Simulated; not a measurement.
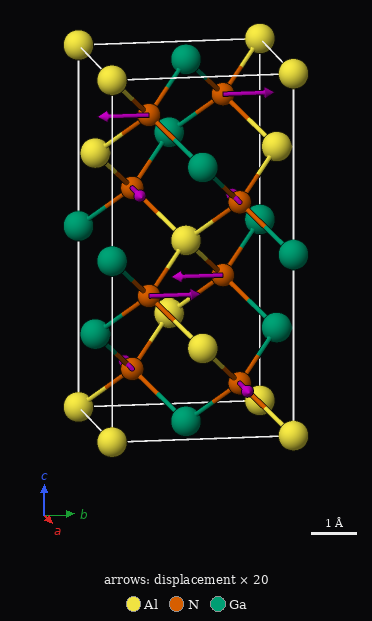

This is a relaxation of crystalline AlGaN₂ (a generated structure, set up in I-42d). The starting structure is drawn; purple arrows show the displacements (the part carried along by the change of the cell is left out), 20 times their true length.

The picture is a ball-and-stick view of the conventional cell (2 times the calculation's cell), seen slightly off an axis. Lengths and directions refer to the drawn axes.

These are results of an electronic-structure code, DFT, PBE, plane waves, PAW, not measurements. Set-up: plane-wave cutoff 420 eV; k-point mesh 8 × 8 × 8; occupations fermi dirac; smearing width 0.02 eV; no spin polarisation; cell and atoms relaxed; force threshold 0.005 eV/Å.

> Atoms of which element are displaced furthest, and by how much?

Nitrogen: up to 0.060 Å, against 0.000 Å for aluminium.

> What happened in the run?

The largest moves relative to the cell, 0.060 Å, are those of N atoms. Al and Ga stay in place. Cell: a = b 4.169 → 4.473 Å (+7.3 %), c 8.338 → 8.956 Å (+7.4 %). Volume +23.6 %. Near-neighbour distances that change, for instance: Ga–N 1.805 → 1.973 Å, Al–N 1.805 → 1.903 Å. Bond angles that change, for instance: Al–N–Al 109.5° → 112.5°, Ga–N–Ga 109.5° → 106.6°. The space group stays I-42d (No. 122). The energy falls by 362 meV per atom in 8 accepted moves (10 points after the start). Largest force component: 2 eV/Å at the start, 0.00018 eV/Å at the end. Pressure: 61.04 GPa at the start and 0.01 GPa at the end. The SCF was repeated twice at an unchanged geometry on a basis and grid sized afresh for the cell, which shifted the energy by 17.7 meV per atom at most. The run took 56 s on 2 threads of AMD EPYC 7R13 Processor (Zen 3) (shared host), peak memory 0.66 GiB.
